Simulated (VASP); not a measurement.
**Efg calculation of LiH$_{2}$ClO (part 2 of 3)**

LiH$_{2}$ClO (Cmcm, 20 atoms in the cell); Kohn-Sham DFT of a periodic cell, PBE, VASP PAW PBE potentials, recommended, no spin polarisation (VASP 6.6.1); cutoff 520 eV, 4×4×3 k-mesh, fermi-dirac of 0.02 eV. The run did not end well. It belongs to a series of runs on one base structure; here: cores kept from responding at the relaxed positions. The run did not end well; see the last part.

Geometry of the input (Å; fractional positions):
```
3.8129  -3.8554  0.0000
3.8129  3.8554  0.0000
0.0000  0.0000  7.6592
Li 0.5000  0.5000  0.0000
Li 0.5000  0.5000  0.5000
Li 0.1799  0.8201  0.2500
Li 0.8201  0.1799  0.7500
H  0.9159  0.2853  0.0714
H  0.0841  0.7147  0.5714
H  0.2853  0.9159  0.9286
H  0.7147  0.0841  0.4286
H  0.0841  0.7147  0.9286
H  0.9159  0.2853  0.4286
H  0.7147  0.0841  0.0714
H  0.2853  0.9159  0.5714
Cl 0.2298  0.2905  0.2500
Cl 0.7702  0.7095  0.7500
Cl 0.2905  0.2298  0.7500
Cl 0.7095  0.7702  0.2500
O  0.7654  0.2346  0.0072
O  0.2346  0.7654  0.5072
O  0.2346  0.7654  0.9928
O  0.7654  0.2346  0.4928
```

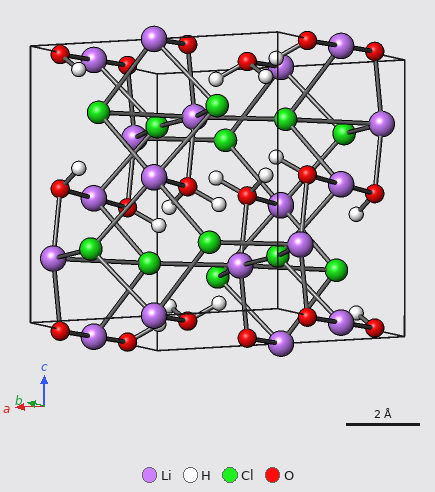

Fig. 1: The structure (ball-and-stick view of the cell 2 times as large as that of the calculation, set on its symmetry axes, seen at an oblique angle).

## Parts of OUTCAR, continued
```
 k-point     1 :       0.0000    0.0000    0.0000
  band No.  band energies     occupation
      1     -43.6000      2.00000
      2     -43.5993      2.00000
      3     -43.5843      2.00000
      4     -43.5841      2.00000
      5     -19.8478      2.00000
      6     -19.7995      2.00000
      7     -19.7613      2.00000
      8     -19.7292      2.00000
      9     -13.1976      2.00000
     10     -13.1640      2.00000
     11     -13.0128      2.00000
     12     -12.8877      2.00000
     13      -7.6077      2.00000
     14      -7.4703      2.00000
     15      -7.2497      2.00000
     16      -7.1750      2.00000
     17      -5.0734      2.00000
     18      -4.8282      2.00000
     19      -4.8258      2.00000
     20      -4.5775      2.00000
     21      -2.8162      2.00000
     22      -2.5068      2.00000
     23      -2.4991      2.00000
     24      -2.3855      2.00000
     25      -2.2458      2.00000
     26      -2.2037      2.00000
     27      -1.9244      2.00000
     28      -1.8859      2.00000
     29      -1.6035      2.00000
     30      -1.3021      2.00000
     31      -0.9459      2.00000
     32      -0.8868      2.00000
     33      -0.8824      2.00000
     34      -0.7219      2.00000
     35      -0.6839      2.00000
     36      -0.6309      2.00000
     37       4.8254      0.00000
     38       6.8893      0.00000
     39       7.3924      0.00000
     40       7.7749      0.00000
     41       7.8030      0.00000
     42       8.0999      0.00000
     43       8.5254      0.00000
     44       8.5562      0.00000
     45       8.9892      0.00000
     46       9.0736      0.00000
     47       9.3010      0.00000
     48       9.5162      0.00000

 k-point     2 :       0.2500   -0.0000    0.0000
  band No.  band energies     occupation
      1     -43.5999      2.00000
      2     -43.5993      2.00000
      3     -43.5843      2.00000
      4     -43.5841      2.00000
      5     -19.8382      2.00000
      6     -19.7935      2.00000
      7     -19.7679      2.00000
      8     -19.7343      2.00000
      9     -13.2004      2.00000
     10     -13.1234      2.00000
     11     -13.0529      2.00000
     12     -12.9205      2.00000
     13      -7.5192      2.00000
     14      -7.4512      2.00000
     15      -7.2678      2.00000
     16      -7.2329      2.00000
     17      -5.0391      2.00000
     18      -4.8548      2.00000
     19      -4.8109      2.00000
     20      -4.6306      2.00000
     21      -2.8986      2.00000
     22      -2.6832      2.00000
     23      -2.5583      2.00000
     24      -2.4215      2.00000
     25      -2.0060      2.00000
     26      -1.9376      2.00000
     27      -1.7168      2.00000
     28      -1.6202      2.00000
     29      -1.5615      2.00000
     30      -1.3471      2.00000
     31      -1.1788      2.00000
     32      -1.0661      2.00000
     33      -0.8591      2.00000
     34      -0.8032      2.00000
     35      -0.8005      2.00000
     36      -0.7208      2.00000
     37       5.4051      0.00000
     38       7.1102      0.00000
     39       7.5023      0.00000
     40       7.6649      0.00000
     41       7.9058      0.00000
     42       8.2045      0.00000
     43       8.2685      0.00000
     44       8.8127      0.00000
     45       9.0711      0.00000
     46       9.1830      0.00000
     47       9.3860      0.00000
     48       9.4330      0.00000

 k-point     3 :       0.5000   -0.0000    0.0000
  band No.  band energies     occupation
      1     -43.5999      2.00000
      2     -43.5993      2.00000
      3     -43.5843      2.00000
      4     -43.5841      2.00000
      5     -19.8260      2.00000
      6     -19.7862      2.00000
      7     -19.7771      2.00000
      8     -19.7408      2.00000
      9     -13.1951      2.00000
     10     -13.0969      2.00000
     11     -13.0605      2.00000
     12     -12.9794      2.00000
     13      -7.4102      2.00000
     14      -7.3658      2.00000
     15      -7.3515      2.00000
     16      -7.3125      2.00000
     17      -4.9940      2.00000
     18      -4.8986      2.00000
     19      -4.7783      2.00000
     20      -4.6969      2.00000
     21      -2.8694      2.00000
     22      -2.7469      2.00000
     23      -2.5907      2.00000
     24      -2.4493      2.00000
     25      -1.7643      2.00000
     26      -1.7156      2.00000
     27      -1.6689      2.00000
     28      -1.5731      2.00000
     29      -1.5317      2.00000
     30      -1.4933      2.00000
     31      -1.1551      2.00000
     32      -1.0498      2.00000
     33      -0.9802      2.00000
     34      -0.9599      2.00000
     35      -0.8754      2.00000
     36      -0.7674      2.00000
     37       6.2634      0.00000
     38       6.8757      0.00000
     39       7.1907      0.00000
     40       7.4356      0.00000
     41       8.3961      0.00000
     42       8.4949      0.00000
     43       8.7678      0.00000
     44       9.1847      0.00000
     45       9.1934      0.00000
     46       9.2309      0.00000
     47       9.2427      0.00000
     48       9.6656      0.00000

 k-point     4 :       0.2500    0.2500    0.0000
  band No.  band energies     occupation
      1     -43.5999      2.00000
      2     -43.5993      2.00000
      3     -43.5843      2.00000
      4     -43.5841      2.00000
      5     -19.8187      2.00000
      6     -19.7843      2.00000
      7     -19.7774      2.00000
      8     -19.7499      2.00000
      9     -13.2195      2.00000
     10     -13.0990      2.00000
     11     -13.0699      2.00000
     12     -12.9389      2.00000
     13      -7.4312      2.00000
     14      -7.3931      2.00000
     15      -7.3304      2.00000
     16      -7.2897      2.00000
     17      -4.9645      2.00000
     18      -4.9340      2.00000
     19      -4.7536      2.00000
     20      -4.7239      2.00000
     21      -2.9394      2.00000
     22      -2.7464      2.00000
     23      -2.5683      2.00000
     24      -2.3367      2.00000
     25      -1.9549      2.00000
     26      -1.9385      2.00000
     27      -1.7444      2.00000
     28      -1.5896      2.00000
     29      -1.4198      2.00000
     30      -1.4012      2.00000
     31      -1.1604      2.00000
     32      -1.1255      2.00000
     33      -0.8825      2.00000
     34      -0.7716      2.00000
     35      -0.7603      2.00000
     36      -0.6892      2.00000
     37       5.7925      0.00000
     38       6.9310      0.00000
     39       7.5600      0.00000
     40       7.6073      0.00000
     41       7.8240      0.00000
     42       7.8622      0.00000
     43       8.5959      0.00000
     44       8.9333      0.00000
     45       9.1425      0.00000
     46       9.1722      0.00000
     47       9.3318      0.00000
     48       9.5274      0.00000

 k-point     5 :       0.5000    0.2500    0.0000
  band No.  band energies     occupation
      1     -43.5999      2.00000
      2     -43.5993      2.00000
      3     -43.5843      2.00000
      4     -43.5841      2.00000
      5     -19.8183      2.00000
      6     -19.7814      2.00000
      7     -19.7801      2.00000
      8     -19.7461      2.00000
      9     -13.2042      2.00000
     10     -13.1277      2.00000
     11     -13.0432      2.00000
     12     -12.9860      2.00000
     13      -7.5752      2.00000
     14      -7.3927      2.00000
     15      -7.2285      2.00000
     16      -7.1672      2.00000
     17      -5.0515      2.00000
     18      -4.9159      2.00000
     19      -4.8603      2.00000
     20      -4.6425      2.00000
     21      -2.9389      2.00000
     22      -2.8332      2.00000
     23      -2.6575      2.00000
     24      -2.3255      2.00000
     25      -2.0344      2.00000
     26      -1.9056      2.00000
     27      -1.7158      2.00000
     28      -1.4740      2.00000
     29      -1.2860      2.00000
     30      -1.2005      2.00000
     31      -1.0426      2.00000
     32      -0.9388      2.00000
     33      -0.9326      2.00000
     34      -0.8815      2.00000
     35      -0.8309      2.00000
     36      -0.8300      2.00000
     37       6.4210      0.00000
     38       6.6527      0.00000
     39       7.0837      0.00000
     40       7.3733      0.00000
     41       7.6855      0.00000
     42       8.0845      0.00000
     43       8.4222      0.00000
     44       8.8152      0.00000
     45       9.1006      0.00000
     46       9.1438      0.00000
     47       9.1616      0.00000
     48       9.4757      0.00000

 [... the levels of 8 k-points are left out ...]

 k-point    14 :       0.5000    0.5000    0.3333
  band No.  band energies     occupation
      1     -43.5997      2.00000
      2     -43.5994      2.00000
      3     -43.5843      2.00000
      4     -43.5842      2.00000
      5     -19.8098      2.00000
      6     -19.8036      2.00000
      7     -19.7566      2.00000
      8     -19.7516      2.00000
      9     -13.1608      2.00000
     10     -13.1249      2.00000
     11     -13.0612      2.00000
     12     -13.0501      2.00000
     13      -7.5885      2.00000
     14      -7.4472      2.00000
     15      -7.1315      2.00000
     16      -7.1090      2.00000
     17      -5.0280      2.00000
     18      -4.9329      2.00000
     19      -4.8686      2.00000
     20      -4.7353      2.00000
     21      -3.0328      2.00000
     22      -2.9974      2.00000
     23      -2.5545      2.00000
     24      -2.4841      2.00000
     25      -1.9504      2.00000
     26      -1.8248      2.00000
     27      -1.5333      2.00000
     28      -1.4884      2.00000
     29      -1.3058      2.00000
     30      -1.1633      2.00000
     31      -1.0717      2.00000
     32      -1.0383      2.00000
     33      -0.8965      2.00000
     34      -0.8114      2.00000
     35      -0.7376      2.00000
     36      -0.6498      2.00000
     37       6.3099      0.00000
     38       6.9539      0.00000
     39       7.2482      0.00000
     40       7.3558      0.00000
     41       7.4166      0.00000
     42       7.4924      0.00000
     43       7.9069      0.00000
     44       8.5961      0.00000
     45       8.9555      0.00000
     46       9.3793      0.00000
     47       9.6421      0.00000
     48       9.6601      0.00000
 [bands above 48 left out]

------------------------ aborting loop EDIFF was not reached (unconverged)  ----------------------------

  FORCE on cell =-STRESS in cart. coord.  units (eV):
  Direction    XX          YY          ZZ          XY          YZ          ZX
  --------------------------------------------------------------------------------------
  -------------------------------------------------------------------------------------
  Total        1.2307307      0.6624268      0.3876445      0.0000000      0.0000000      0.0000000
  in kB        8.7565957      4.7131383      2.7580736      0.0000000      0.0000000      0.0000000
  external PRESSURE =       5.4092692 kB  Pullay stress =       0.0000000 kB

 VOLUME and BASIS-vectors are now :
 -----------------------------------------------------------------------------
  energy-cutoff  :      520.00
  volume of cell :      225.18
      direct lattice vectors                 reciprocal lattice vectors
     3.812950000 -3.855350000  0.000000000     0.131132063 -0.129689911  0.000000000
     3.812950000  3.855350000  0.000000000     0.131132063  0.129689911  0.000000000
     0.000000000  0.000000000  7.659200000     0.000000000  0.000000000  0.130561939

 POSITION                                       TOTAL-FORCE (eV/Angst)
 -----------------------------------------------------------------------------------
      3.81295      0.00000      0.00000        -0.000000     -0.000000     -0.000000
      3.81295      0.00000      3.82960        -0.000000     -0.000000     -0.000000
      3.81295      2.46811      1.91480        -0.000000     -0.006773     -0.000000
      3.81295     -2.46811      5.74440        -0.000000      0.006773     -0.000000
      4.58039     -2.43125      0.54718         0.093141     -0.023847      0.026833
      3.04551      2.43125      4.37678        -0.093141      0.023847      0.026833
      4.58039      2.43125      7.11202         0.093141      0.023847     -0.026833
      3.04551     -2.43125      3.28242        -0.093141     -0.023847     -0.026833
      3.04551      2.43125      7.11202        -0.093141      0.023847     -0.026833
      4.58039     -2.43125      3.28242         0.093141     -0.023847     -0.026833
      3.04551     -2.43125      0.54718        -0.093141     -0.023847      0.026833
      4.58039      2.43125      4.37678         0.093141      0.023847      0.026833
      1.98355      0.23405      1.91480        -0.009130     -0.000517     -0.000000
      5.64235     -0.23405      5.74440         0.009130      0.000517     -0.000000
      1.98355     -0.23405      5.74440        -0.009130      0.000517     -0.000000
      5.64235      0.23405      1.91480         0.009130     -0.000517     -0.000000
      3.81295     -2.04616      0.05512        -0.000000      0.038400     -0.046139
      3.81295      2.04616      3.88472        -0.000000     -0.038400     -0.046139
      3.81295      2.04616      7.60408        -0.000000     -0.038400      0.046139
      3.81295     -2.04616      3.77448        -0.000000      0.038400      0.046139
 -----------------------------------------------------------------------------------
    total drift:                                0.000000      0.000000     -0.000000

  FREE ENERGIE OF THE ION-ELECTRON SYSTEM (eV)
  ---------------------------------------------------
  free  energy   TOTEN  =       -89.0903057133 eV

  energy  without entropy=      -89.0903057133  energy(sigma->0) =      -89.09030571

 Electric field gradients (V/A^2)
---------------------------------------------------------------------
 ion       V_xx      V_yy      V_zz      V_xy      V_xz      V_yz
---------------------------------------------------------------------
   1       0.760    -1.298     0.538     0.000     0.000     0.207
   2       0.760    -1.298     0.538    -0.000     0.000    -0.207
   3       0.612     0.807    -1.419    -0.000    -0.000     0.000
   4       0.612     0.807    -1.419    -0.000    -0.000     0.000
   5      16.447   -10.939    -5.508   -14.496    18.593   -10.667
   6      16.447   -10.939    -5.508   -14.496   -18.593    10.667
   7      16.447   -10.939    -5.508    14.496   -18.593   -10.667
   8      16.447   -10.939    -5.508    14.496    18.593    10.667
   9      16.447   -10.939    -5.508   -14.496    18.593   -10.667
  10      16.447   -10.939    -5.508   -14.496   -18.593    10.667
  11      16.447   -10.939    -5.508    14.496   -18.593   -10.667
  12      16.447   -10.939    -5.508    14.496    18.593    10.667
  13       9.265   -10.418     1.152    -2.116     0.000     0.000
  14       9.265   -10.418     1.152    -2.116     0.000     0.000
  15       9.265   -10.418     1.152     2.116    -0.000     0.000
  16       9.265   -10.418     1.152     2.116     0.000    -0.000
  17     115.844   -76.481   -39.363     0.000     0.000   -72.504
  18     115.844   -76.481   -39.363     0.000     0.000    72.504
  19     115.844   -76.481   -39.363    -0.000    -0.000   -72.504
  20     115.844   -76.481   -39.363     0.000    -0.000    72.504
---------------------------------------------------------------------

 Electric field gradients after diagonalization (V/A^2)
 (convention: |V_zz| > |V_xx| > |V_yy|)
----------------------------------------------------------------------
 ion       V_xx      V_yy      V_zz     asymmetry (V_yy - V_xx)/ V_zz
----------------------------------------------------------------------
   1       0.760     0.561    -1.321       0.150
   2       0.760     0.561    -1.321       0.150
   3       0.807     0.612    -1.419       0.137
   4       0.807     0.612    -1.419       0.137
   5     -19.231   -14.931    34.161       0.126
   6     -19.231   -14.931    34.161       0.126
   7     -19.231   -14.931    34.161       0.126
   8     -19.231   -14.931    34.161       0.126
   9     -19.231   -14.931    34.161       0.126
  10     -19.231   -14.931    34.161       0.126
  11     -19.231   -14.931    34.161       0.126
  12     -19.231   -14.931    34.161       0.126
  13       9.490     1.152   -10.642       0.783
  14       9.490     1.152   -10.642       0.783
  15       9.490     1.152   -10.642       0.783
  16       9.490     1.152   -10.642       0.783
  17     115.844    16.920  -132.764       0.745
  18     115.844    16.920  -132.764       0.745
  19     115.844    16.920  -132.764       0.745
  20     115.844    16.920  -132.764       0.745
----------------------------------------------------------------------

           NMR quadrupolar parameters

 Cq : quadrupolar parameter    Cq=e*Q*V_zz/h
 eta: asymmetry parameters     (V_yy - V_xx)/ V_zz
 Q  : nuclear electric quadrupole moment in mb (millibarn)
----------------------------------------------------------------------
 ion       Cq(MHz)       eta       Q (mb)
----------------------------------------------------------------------
   1      -0.003       0.150       1.000
   2      -0.003       0.150       1.000
   3      -0.003       0.137       1.000
   4      -0.003       0.137       1.000
   5       0.083       0.126       1.000
   6       0.083       0.126       1.000
   7       0.083       0.126       1.000
   8       0.083       0.126       1.000
   9       0.083       0.126       1.000
  10       0.083       0.126       1.000
  11       0.083       0.126       1.000
  12       0.083       0.126       1.000
  13      -0.026       0.783       1.000
  14      -0.026       0.783       1.000
  15      -0.026       0.783       1.000
  16      -0.026       0.783       1.000
  17      -0.321       0.745       1.000
  18      -0.321       0.745       1.000
  19      -0.321       0.745       1.000
  20      -0.321       0.745       1.000
----------------------------------------------------------------------
```

## CONTCAR
```
LiH2ClO
   1.00000000000000
     3.8129499999999998   -3.8553500000000001    0.0000000000000000
     3.8129499999999998    3.8553500000000001    0.0000000000000000
     0.0000000000000000    0.0000000000000000    7.6592000000000002
  Li              H               Cl              O
     4     8     4     4
Direct
     0.5000000000000000    0.5000000000000000    0.0000000000000000
     0.5000000000000000    0.5000000000000000    0.5000000000000000
     0.1799104011000026    0.8200895988999974    0.2500000000000000
     0.8200895988999974    0.1799104011000026    0.7500000000000000
     0.9159440437000015    0.2853271006000000    0.0714411924000018
     0.0840559562999985    0.7146728994000000    0.5714411924000018
     0.2853271006000000    0.9159440437000015    0.9285588075999982
     0.7146728994000000    0.0840559562999985    0.4285588075999982
     0.0840559562999985    0.7146728994000000    0.9285588075999982
     0.9159440437000015    0.2853271006000000    0.4285588075999982
     0.7146728994000000    0.0840559562999985    0.0714411924000018
     0.2853271006000000    0.9159440437000015    0.5714411924000018
     0.2297522622000017    0.2904612661999977    0.2500000000000000
     0.7702477377999983    0.7095387338000023    0.7500000000000000
     0.2904612661999977    0.2297522622000017    0.7500000000000000
     0.7095387338000023    0.7702477377999983    0.2500000000000000
     0.7653662390999969    0.2346337609000031    0.0071961088000023
     0.2346337609000031    0.7653662390999969    0.5071961088000023
     0.2346337609000031    0.7653662390999969    0.9928038911999977
     0.7653662390999969    0.2346337609000031    0.4928038911999977

  0.00000000E+00  0.00000000E+00  0.00000000E+00
  0.00000000E+00  0.00000000E+00  0.00000000E+00
  0.00000000E+00  0.00000000E+00  0.00000000E+00
  0.00000000E+00  0.00000000E+00  0.00000000E+00
  0.00000000E+00  0.00000000E+00  0.00000000E+00
  0.00000000E+00  0.00000000E+00  0.00000000E+00
  0.00000000E+00  0.00000000E+00  0.00000000E+00
  0.00000000E+00  0.00000000E+00  0.00000000E+00
  0.00000000E+00  0.00000000E+00  0.00000000E+00
  0.00000000E+00  0.00000000E+00  0.00000000E+00
  0.00000000E+00  0.00000000E+00  0.00000000E+00
  0.00000000E+00  0.00000000E+00  0.00000000E+00
  0.00000000E+00  0.00000000E+00  0.00000000E+00
  0.00000000E+00  0.00000000E+00  0.00000000E+00
  0.00000000E+00  0.00000000E+00  0.00000000E+00
  0.00000000E+00  0.00000000E+00  0.00000000E+00
  0.00000000E+00  0.00000000E+00  0.00000000E+00
  0.00000000E+00  0.00000000E+00  0.00000000E+00
  0.00000000E+00  0.00000000E+00  0.00000000E+00
  0.00000000E+00  0.00000000E+00  0.00000000E+00
```

Timing: the VASP run behind this (20 atoms in its input) lasted 8.4 min of wall time on one MPI rank of AMD EPYC 9R45 (Zen 5). The command was `mpirun -np 1 vasp_std > vasp.out`. The host was shared, so the time is rough.
